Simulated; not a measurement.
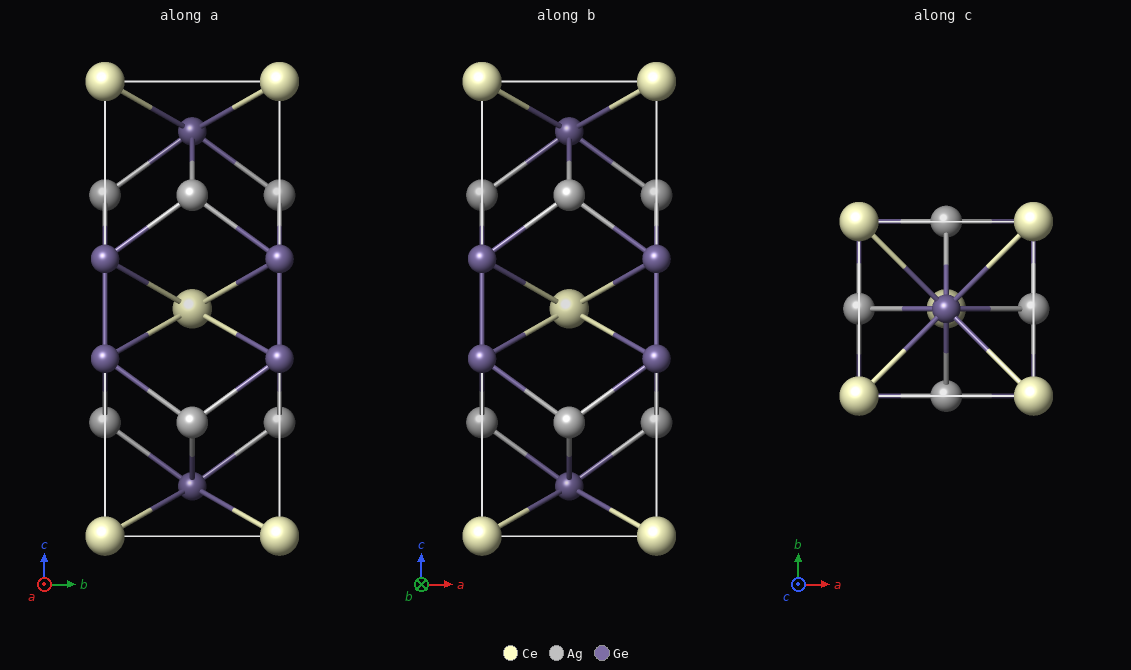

The crystal in a ball-and-stick representation, seen along the a axis, along the b axis and along the c axis. Lines trace the edges of the conventional unit cell.

The box has a = 4.30 Å, b = 4.30 Å, c = 11.21 Å, α = 90.00°, β = 90.00°, γ = 90.00°.

The composition is CeAg$_{2}$Ge$_{2}$.

### State the lattice type.

Body-centred tetragonal.

### What is the Hermann-Mauguin symbol of the space group?

I4/mmm (No. 139), with Ce on 2a, Ag on 4d and Ge on 4e.

### Give the prototype.

ThCr₂Si₂ type.

### What extended units do the bonds make?

The bonds build a three-dimensional framework.

The structure comes from a structure type known for this compound. Earlier steps of the study, as a rule a relaxation of our own, may have changed the cell and positions, so they can lie some per cent off the listed ones. A calculation with the program used it as input.

Time and hardware: the PBE single point behind this (5 atoms in its input) took 7.7 s of wall time on 4 threads of Arm Neoverse V2, with a peak memory of 0.7 GiB. The host was shared, so the time is rough. The program was a development build.
